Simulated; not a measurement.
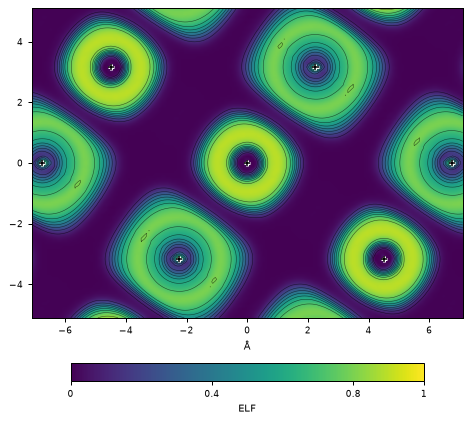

The ELF on a plane through atoms (crosses mark nuclei in the plane).

These are results of DFT, HSE06, plane waves, PAW, not measurements.

Candidates:
A. KF, a = 3.18 Å, b = 3.18 Å, c = 3.17 Å, α = 90.00°, β = 90.00°, γ = 90.00°. Space group P4/mmm; started from the CsCl prototype, which need not be the ambient phase; changed on purpose from its base cell (uniaxial z strain -0.4%).
B. CsI, a = 5.49 Å, b = 5.49 Å, c = 13.51 Å, α = 90.00°, β = 90.00°, γ = 120.00°. Space group R-3m; started from the rocksalt prototype, which need not be the ambient phase; changed on purpose from its base cell (epitaxial 111 strain -0.3%).
C. NaF, a = 4.59 Å, b = 4.59 Å, c = 4.59 Å, α = 90.00°, β = 90.00°, γ = 90.00°. Space group Fm-3m; started from the rocksalt prototype, which need not be the ambient phase.

### Which system is this?

Candidate B: CsI on the (110) plane of the conventional cell, which holds Cs and I. Cs–I (3.89 Å): the ELF peaks at about 0.80 in the valence shell of I, 1.3 Å from its nucleus, and drops to about 0.05 between the two atoms: a closed-shell, largely ionic contact.

Run times: 3 timed runs behind this (HSE06 single point; inputs of 2 atoms) took 6 s to 2.5 min of wall time each, on 4 threads (processor not recorded). Launch command: `dft run input.yaml --threads 4 --pin off --max-ram 3686MiB --backend cpu --events-out ev --progress --plain --runs-dir out`. The program was a development build.
